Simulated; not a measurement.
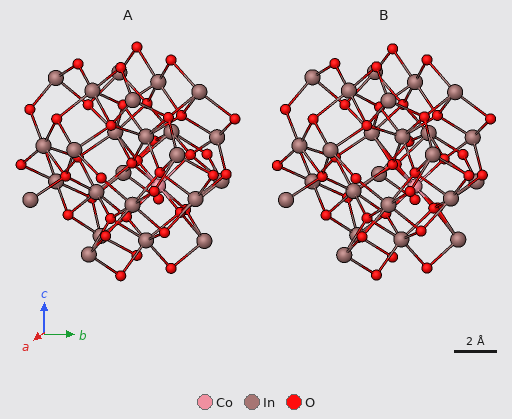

Two geometries of a defect cell of composition CoIn31O48 (cell charge +1), drawn at one scale. One is the start of a relaxation, the other its converged end. A ball-and-stick model of the atoms within 5.8 Å of the atom that moves most (axes of the cell of the calculation (origin shifted)), seen slightly off an axis.

Method: DFT, PBEsol, PAW, plane waves. (plane-wave cutoff 420 eV; k-point mesh 1 × 1 × 1; mesh shifted by (0.25, 0.25, 0.25); collinear spin; atoms relaxed in a fixed cell; force threshold 0.03 eV/Å; at most 80 steps)

### Which of the two is the end point?

Structure B is the relaxed one. The largest moves, 0.27 Å, are those of O atoms. By element the largest moves are O 0.27 Å, In 0.12 Å, Co 0.03 Å. The cell stays as it was. Some distances before and after: Co–O 2.202 → 1.933 Å, Co–O 2.172 → 1.933 Å, Co–O 2.130 → 1.933 Å, In–O 2.121 → 2.221 Å. Bond angles that change, for instance: O–In–O 78.9° → 69.3°, In–O–In 125.6° → 116.1°, In–O–In 125.3° → 116.1°. The energy falls by 2.212 eV per cell of the calculation in 6 geometry steps. The largest force component goes from 1.5 to 0.0023 eV/Å. Cost: 24 s on 1 × NVIDIA GB300 Max-Q with 8 threads of Arm Neoverse-V2, peak memory 2.2 GiB.

Limits of the set-up: the cell is charged, on a uniform background, and energies carry no finite-size correction.
